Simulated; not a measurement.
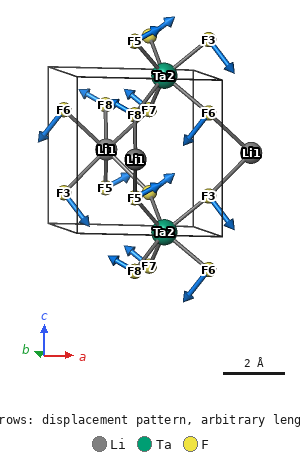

The lowest optical mode of solid LiTaF$_{6}$ (a generated structure), space group P-6 (No. 174), at the zone centre. The blue arrows are the displacements of the atoms (eigenvector over the root of the mass), of arbitrary overall length and sign. Style: ball-and-stick. Shown: the cell of the calculation, from a free direction.

Method: DFT PBE, scalar-relativistic, plane waves, PAW. (plane-wave cutoff 420 eV; k-point mesh 6 × 6 × 6; occupations fixed; no spin polarisation)

Frequencies are those without the non-analytic (LO–TO) term.

Question: Is this crystal at a minimum with respect to the drawn distortion?

Answer: No. This is the E″ mode (doubly degenerate; one member of the set is drawn) at 33i cm⁻¹, the lowest optical level, Raman-active by symmetry. The Li and Ta atoms stay at rest; atoms of one kind move against one another, with no net shift of their sublattice; it mainly bends the F–Li, F–Ta bonds. The frequency is imaginary, so the structure is unstable against this distortion. Freezing in the drawn pattern lowers the space group from P-6 to P1 (No. 1).

Timing: the PBE phonon run behind this took 23 min of wall time on one thread of Arm Neoverse V1, with a peak memory of 1.8 GiB. The command was `dft run input.yaml --threads 1 --pin off --max-ram 2560MiB --backend cpu --events-out ev --progress --plain --runs-dir out`. The host was shared with other jobs. The program was a development build.
